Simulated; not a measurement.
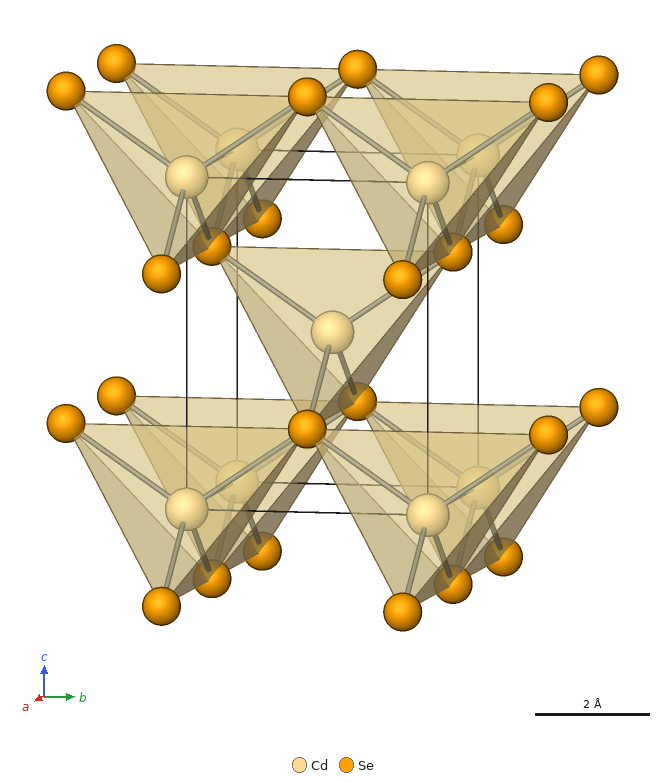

Figure 1. The input geometry (polyhedral view of the cell 2 times as large as that of the calculation, set on its symmetry axes, seen slightly off an axis; polyhedra are completed across the faces of the cell). An atom can appear more than once, as a periodic image.

Band-structure calculation of CdSe (part 1 of 2)

The run: band-structure calculation of CdSe (2 atoms in the cell). Method and program: DFT, r2SCAN with spin-orbit coupling, plane waves, PAW.

The structure was built on a prototype by a generator. The geometry comes from this level: r2SCAN (a point of a series of strains). It belongs to a series of runs on one base structure; here: uniaxial_z strain -4.0%.

The program's output:
```
scf.n_extra_bands = 8 over 36 filled bands (N_el = 36.0): the run solves 44 bands
Engine: dft, x86_64-unknown-linux-gnu
Pseudopotentials: kind: paw_fr
Pseudopotential: Cd, paw_fr, valence charge 20, recommended cutoff 500 eV (meta_gga), Cd.paw#standard-fr
Pseudopotential: Se, paw_fr, valence charge 16, recommended cutoff 500 eV (meta_gga), Se.paw#standard-fr
Functional definition: r2SCAN
  parameter k0 = 0.174
  parameter k1 = 0.065
  parameter a1 = 4.9479
  exchange = r2scan_x(k0 = k0, k1 = k1, a1 = a1)
  correlation = r2scan_c
non-collinear run that drives no moment, with spin-orbit: no starting moment large enough to seed its density (crystal.atoms[].spin), no starting occupations that ask for one, no magnetisation constraint and no magnetic field, so the semilocal B_xc is pinned to zero
Crystal: 2 atoms, lattice volume = 55.434 Å³
Basis set: ecut = 500 eV, 1419 PW (Γ), exchange–correlation on 128×128×128 points (64 copies of the dense FFT grid, shifted against one another)
Bands: 44, of which v1, the nominal top of the filled ones, is band 36 counted from 1 (35 counted from 0)
Symmetry: 8 space group operations + 8 with time reversal
Magnetic group: BNS 119.316 (UNI 976), of the structure as read, at distance tolerance 3.8e-5 Å
k-points: 59 of 512 (time reversal used)
Projection manifold: j_resolved (fully-relativistic pseudo-atomic orbitals)
Non-local potential: Cd, projectors of the file, l = 0: 3, l = 1: 4, l = 2: 4, l = 3: 2
Non-local potential: Se, projectors of the file, l = 0: 2, l = 1: 4, l = 2: 6, l = 3: 2
PAW form: soft (Blöchl's): semilocal exchange-correlation on the pseudo side does not see the compensation charge
PAW frozen core: Cd, regenerated for the run's functional (the file was generated under x = pbe(κ = 0.804, μ = 0.2195149727645171), c = pbe(β = 0.06672455060314922))
PAW frozen core: Se, regenerated for the run's functional (the file was generated under x = pbe(κ = 0.804, μ = 0.2195149727645171), c = pbe(β = 0.06672455060314922))
PAW one-centre angular grid: Cd, 590 points (default); XC on 224 Gauss nodes
PAW one-centre angular grid: Se, 590 points (default); XC on 265 of its mesh's 2701 points in the sphere
Initial density: superposition of atomic densities (chi_scale 0.1, normalization cell, long waves kept (reshape's long-wave potential 0.00 eV rms))
Initial wavefunctions: pseudopotential atomic-orbital guess
Functional: x = r2scan, c = r2scan; τ floored in thin density (d = 2e-4 eV/Å³)
SCF iter   1: F=—  HF=-13736.866195 eV  |F-HF|=—  |Δ(HF+E_count)|=         —  Δρ=5.26e-2  dr2=1.38e0  dr2_τ=1.34e-3  dr2_m=0.00e0 (ungated)  ethr=3.10e-3  |M|=0.00e0 ∫|m|=0.00e0 μB  |m|>n=0.0e0 m-floor=0.0e0 τ_xc=0.0e0  β_m=0.30  ⟨swp⟩=9.2  Hψ=13211  notcnv=0
preconditioner: auto → none  [insulator: Δε(μ)=0.549 eV  Ē_g=13.690 eV  σ=0.020 eV  W_gap=1.00  n_scr=14 (ndim 8)  ℏωp=21.2 eV  f_vac=0.159  D(μ)=0.00/eV (n_scr^D=0)  ε∞_Penn≈3.4]
SCF iter   2: F=—  HF=-13736.487355 eV  |F-HF|=—  |Δ(HF+E_count)|=   3.79e-1  Δρ=2.42e-2  dr2=2.16e-1  dr2_τ=4.73e-3  dr2_m=0.00e0 (ungated)  ethr=3.10e-3  |M|=0.00e0 ∫|m|=0.00e0 μB  |m|>n=0.0e0 m-floor=0.0e0 τ_xc=0.0e0  β_m=0.38  ⟨swp⟩=2.5  Hψ=4329  notcnv=0  defer=213
SCF iter   3: F=—  HF=-13736.458958 eV  |F-HF|=—  |Δ(HF+E_count)|=   2.84e-2  Δρ=1.12e-2  dr2=3.64e-2  dr2_τ=3.25e-4  dr2_m=0.00e0 (ungated)  ethr=5.99e-4  |M|=0.00e0 ∫|m|=0.00e0 μB  |m|>n=0.0e0 m-floor=0.0e0 τ_xc=0.0e0  β_m=0.61  ⟨swp⟩=2.5  Hψ=3946  notcnv=0  defer=213
SCF iter   4: F=—  HF=-13736.457560 eV  |F-HF|=—  |Δ(HF+E_count)|=   1.40e-3  Δρ=6.52e-4  dr2=9.00e-5  dr2_τ=4.41e-6  dr2_m=0.00e0 (ungated)  ethr=1.01e-4  |M|=0.00e0 ∫|m|=0.00e0 μB  |m|>n=0.0e0 m-floor=0.0e0 τ_xc=0.0e0  β_m=0.57  ⟨swp⟩=3.0  Hψ=4570  notcnv=0  defer=215
SCF iter   5: F=—  HF=-13736.457974 eV  |F-HF|=—  |Δ(HF+E_count)|=   4.14e-4  Δρ=3.30e-4  dr2=2.33e-5  dr2_τ=6.11e-7  dr2_m=0.00e0 (ungated)  ethr=2.50e-7  |M|=0.00e0 ∫|m|=0.00e0 μB  |m|>n=0.0e0 m-floor=0.0e0 τ_xc=0.0e0  β_m=0.78  ⟨swp⟩=2.0  Hψ=4516  notcnv=0  defer=215
SCF iter   6: F=—  HF=-13736.457998 eV  |F-HF|=—  |Δ(HF+E_count)|=   2.35e-5  Δρ=9.80e-5  dr2=6.96e-6  dr2_τ=6.44e-8  dr2_m=0.00e0 (ungated)  ethr=6.48e-8  |M|=0.00e0 ∫|m|=0.00e0 μB  |m|>n=0.0e0 m-floor=0.0e0 τ_xc=0.0e0  β_m=0.66  ⟨swp⟩=2.0  Hψ=3407  notcnv=0  defer=215
SCF iter   7: F=—  HF=-13736.457996 eV  |F-HF|=—  |Δ(HF+E_count)|=   2.13e-6  Δρ=1.48e-5  dr2=2.14e-7  dr2_τ=2.24e-9  dr2_m=0.00e0 (ungated)  ethr=1.93e-8  |M|=0.00e0 ∫|m|=0.00e0 μB  |m|>n=0.0e0 m-floor=0.0e0 τ_xc=0.0e0  β_m=0.83  ⟨swp⟩=2.1  Hψ=3587  notcnv=0  defer=215
SCF iter   8: F=-13736.457996 eV  HF=-13736.457996 eV  |F-HF|=7.28e-12  |Δ(HF+E_count)|=   7.46e-8  Δρ=1.66e-6  dr2=1.29e-9  dr2_τ=2.27e-11  dr2_m=0.00e0 (ungated)  ethr=2.78e-10  |M|=0.00e0 ∫|m|=0.00e0 μB  |m|>n=0.0e0 m-floor=0.0e0 τ_xc=0.0e0  ⟨swp⟩=15.6  Hψ=25706  notcnv=0
SCF 1 converged in 8 iterations: F = -13736.457996 eV  dr2 = 1.29e-9
  greatest PAW one-centre occupation: 1.001 electrons in one spin orbital (limit 2), on the Cd atom at site 0 (counted from 0), in its partial waves of l = 0
```

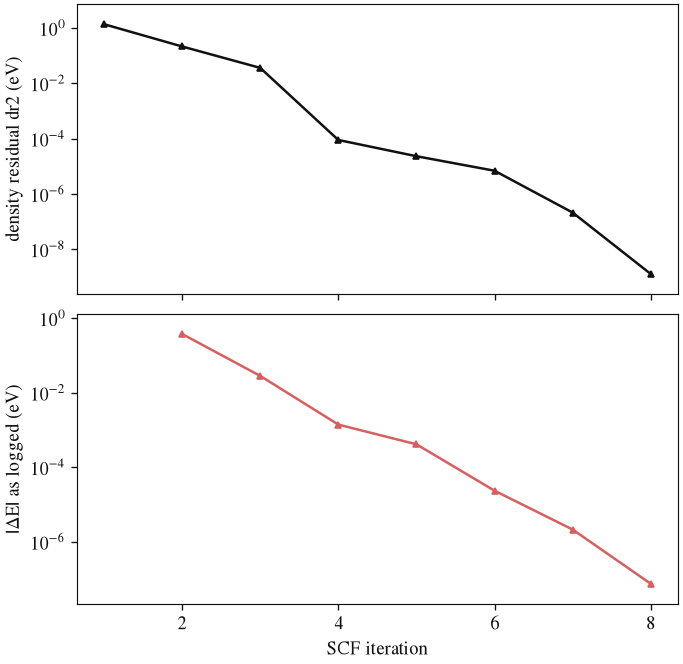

Figure 2. Convergence of the self-consistent field: density residual dr2 and size of the energy change against the SCF iteration. The residual falls at every step.

```
NSCF: frozen V_eff on 6 k-points
SCF converged after 8 iterations
Magnetization: |M| = 0.0000 μB,  M = (+0.0000, +0.0000, +0.0000) μB
Absolute magnetization: 0.0000 μB (∫|m|)
  site 0: m = (+0.0000, +0.0000, +0.0000) μB, |m| = 0.0000 μB  (R = 1.08 Å)
  site 1: m = (+0.0000, +0.0000, +0.0000) μB, |m| = 0.0000 μB  (R = 1.08 Å)
Free energy (F): -13736.457996 eV
Harris-Foulkes:  -13736.457996 eV  (|F-HF|=7.28e-12)
Internal energy: -13736.457996 eV  (E = F + TS)
E sigma→0 (E₀):  -13736.457996 eV
Fermi energy:    8.037573 eV
--- Per-component energies (eV) ---
  E_band       = -922.122039
  E_kinetic    = 625.241423
  E_local      = -6341.493739  (includes V_loc(G=0)·N_el)
  E_nonlocal   = -562.484218
  E_hartree    = 3019.934878
  E_xc         = -267.162928
  E_vxc        = -352.412300  (∫ρ·V_xc dr)
  E_paw        = -6018.895707  (= ΣΔE_a)
  E_vpaw       = -353.391245  (= ΣTr[D̂ρ^β])
  E_aug_tail   = -0.000205  (compensation charges beyond the density's cutoff)
  E_vtau       = 22.551329  (kinetic-family band-sum trace: ∫τ·v_τ [+ j·A + Jᵃ·Aᵃ] dr)
  E_ewald      = -4189.284386
  E_core_change = -2.313114  (= ΣΔE_core)
  E_smearing   = -0.000000  (= −TS)
  E_closure    = 0.000000  (closes the sum)
  Σ components = -13736.457996   (vs F -13736.457996, Δ=0.00e0)
--- Forces (eV/Å), atoms counted from 1 ---
  atom   1  Cd     0.00000000     0.00000000     0.00000000
  atom   2  Se    -0.00000000    -0.00000000     0.00000000
  max |Σ_I F_I| component: 5.55e-17 eV/Å
--- Stress (GPa, compression-positive) ---
        1.982885      -0.000000      -0.000000
       -0.000000       1.982885       0.000000
        0.000000       0.000000       2.518670
  P = ⅓ Tr σ = 2.1615 GPa (21.615 kbar)
--- Band table (eV; the first three rows and the last of 59) ---
  k-point 0: bands = ["-97.0018", "-97.0018", "-61.1493", "-61.1493", "-55.4286", "-55.4286", "-55.4224", "-55.4224", "-40.5197", "-40.5197", "-40.5139", "-40.5139", "-39.6248", "-39.6248", "-39.6209", "-39.6209", "-39.6164", "-39.6164", "-5.6924", "-5.6924", "-1.1295", "-1.1295", "-1.1221", "-1.1221", "-0.6156", "-0.6156", "-0.2913", "-0.2913", "-0.2842", "-0.2842", "7.1470", "7.1470", "7.4677", "7.4677", "7.5561", "7.5561", "8.5187", "8.5187", "13.6166", "13.6166", "14.0182", "14.0182", "14.0198", "14.0198"]
  k-point 1: bands = ["-97.0018", "-97.0018", "-61.1493", "-61.1493", "-55.4286", "-55.4286", "-55.4224", "-55.4224", "-40.5197", "-40.5197", "-40.5139", "-40.5139", "-39.6248", "-39.6248", "-39.6209", "-39.6209", "-39.6164", "-39.6164", "-5.6356", "-5.6352", "-1.1327", "-1.1047", "-1.0907", "-1.0797", "-0.5890", "-0.5816", "-0.2980", "-0.2913", "-0.2829", "-0.2581", "6.2358", "6.2432", "7.1429", "7.1515", "7.3788", "7.3996", "9.4420", "9.4437", "13.5306", "13.6041", "13.9873", "14.0461", "14.2340", "14.2377"]
  k-point 2: bands = ["-97.0018", "-97.0018", "-61.1494", "-61.1494", "-55.4287", "-55.4287", "-55.4225", "-55.4225", "-40.5197", "-40.5197", "-40.5139", "-40.5139", "-39.6248", "-39.6248", "-39.6209", "-39.6209", "-39.6164", "-39.6164", "-5.4968", "-5.4961", "-1.1222", "-1.0808", "-0.9805", "-0.9592", "-0.5141", "-0.5083", "-0.2760", "-0.2680", "-0.2466", "-0.2191", "4.7194", "4.7243", "6.8402", "6.8457", "7.0960", "7.1226", "10.1822", "10.1826", "13.7458", "13.8112", "14.2611", "14.2974", "14.5693", "14.5909"]
  k-point 58: bands = ["-97.0017", "-97.0017", "-61.1495", "-61.1495", "-55.4290", "-55.4290", "-55.4226", "-55.4226", "-40.5197", "-40.5197", "-40.5139", "-40.5139", "-39.6249", "-39.6249", "-39.6208", "-39.6208", "-39.6164", "-39.6164", "-5.1608", "-5.1608", "-0.9997", "-0.9997", "-0.7393", "-0.7393", "-0.3613", "-0.3613", "-0.2195", "-0.2195", "0.1537", "0.1537", "3.4051", "3.4051", "5.2860", "5.2860", "5.4095", "5.4095", "10.7469", "10.7469", "11.3353", "11.3353", "17.3970", "17.3970", "18.3604", "18.3604"]
```

File rho_z.tsv:
```
# z_ang	rho[e/angstrom^3]	m_x[e/angstrom^3]	m_y[e/angstrom^3]	m_z[e/angstrom^3]	m_norm[e/angstrom^3]
# format = dft-planar-average/11
# lattice	0.000000000	3.067780965	2.945069727
# lattice	3.067780965	0.000000000	2.945069727
# lattice	3.067780965	3.067780965	0.000000000
# sites	2
# site	48	0.000000000	0.000000000	0.000000000
# site	34	1.533890483	1.533890483	1.472534863
0.000000	1.422074e0	0.000000e0	0.000000e0	0.000000e0	0.000000e0
0.135578	1.395905e0	0.000000e0	0.000000e0	0.000000e0	0.000000e0
0.271156	1.280466e0	0.000000e0	0.000000e0	0.000000e0	0.000000e0
0.406734	1.134983e0	0.000000e0	0.000000e0	0.000000e0	0.000000e0
0.542312	1.034261e0	0.000000e0	0.000000e0	0.000000e0	0.000000e0
0.677890	1.039832e0	0.000000e0	0.000000e0	0.000000e0	0.000000e0
0.813468	1.156239e0	0.000000e0	0.000000e0	0.000000e0	0.000000e0
0.949046	1.300722e0	0.000000e0	0.000000e0	0.000000e0	0.000000e0
1.084624	1.341259e0	0.000000e0	0.000000e0	0.000000e0	0.000000e0
1.220202	1.203530e0	0.000000e0	0.000000e0	0.000000e0	0.000000e0
1.355780	9.362919e-1	0.000000e0	0.000000e0	0.000000e0	0.000000e0
1.491358	6.535936e-1	0.000000e0	0.000000e0	0.000000e0	0.000000e0
```

Timing: the run behind this (2 atoms in its input) took 18 s of wall time on one NVIDIA H100 GPU, with 2 threads of AMD EPYC 7R13 (Zen 3). The host was shared with other jobs. The program was a development build.
